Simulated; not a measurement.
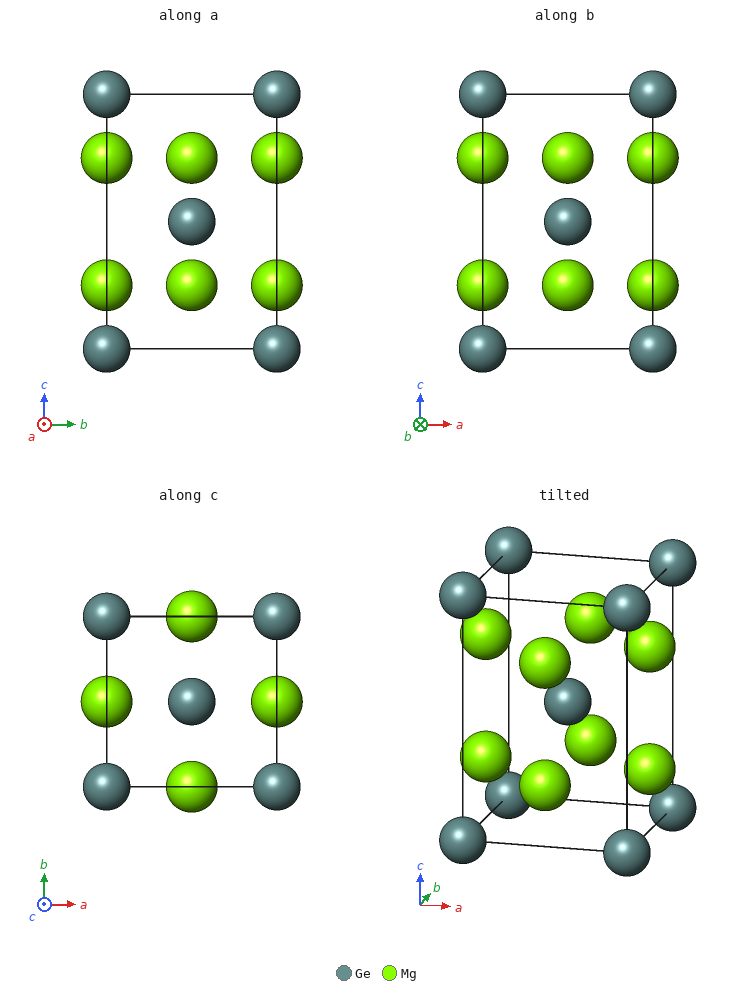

A spheres-only rendering, viewed along the a axis, along the b axis, along the c axis and slightly off an axis. The frame is the conventional unit cell; atoms at its boundary are shown with their periodic copies.

Lattice parameters: a = 4.322 Å, b = 4.322 Å, c = 6.463 Å, α = 90.00°, β = 90.00°, γ = 90.00°. Put a along x and b in the xy plane.

**Record the structure as a POSCAR file.**

```
Ge Mg
1.0
     4.322    0.000    0.000
     0.000    4.322    0.000
     0.000    0.000    6.463
Ge Mg
2 4
Direct
  0.0000 0.0000 0.0000
  0.5000 0.5000 0.5000
  0.0000 0.5000 0.2500
  0.5000 0.0000 0.2500
  0.5000 0.0000 0.7500
  0.0000 0.5000 0.7500
```

Origin of the cell: a structure type filled with these elements by a generator (whether the compound takes this form wasn't checked). The cell was then strained or its atoms displaced on purpose. The program was used for an electronic-structure calculation on it.

At this level of theory the run's own cell isn't at rest (compressed, at 6 GPa), so its distances can differ from those at equilibrium, the more so the softer the solid.

The PBE single point behind this (3 atoms in its input) took 1.6 s (wall time) on 2 threads of AMD EPYC 7R13 (Zen 3), with a peak memory of 0.49 GiB. Launch command: `dft run input.yaml --threads 2 --pin off --max-ram 29491MiB --backend cpu --events-out ev --progress --plain --runs-dir out`. The host was shared, so the time is rough. The program was a development build.
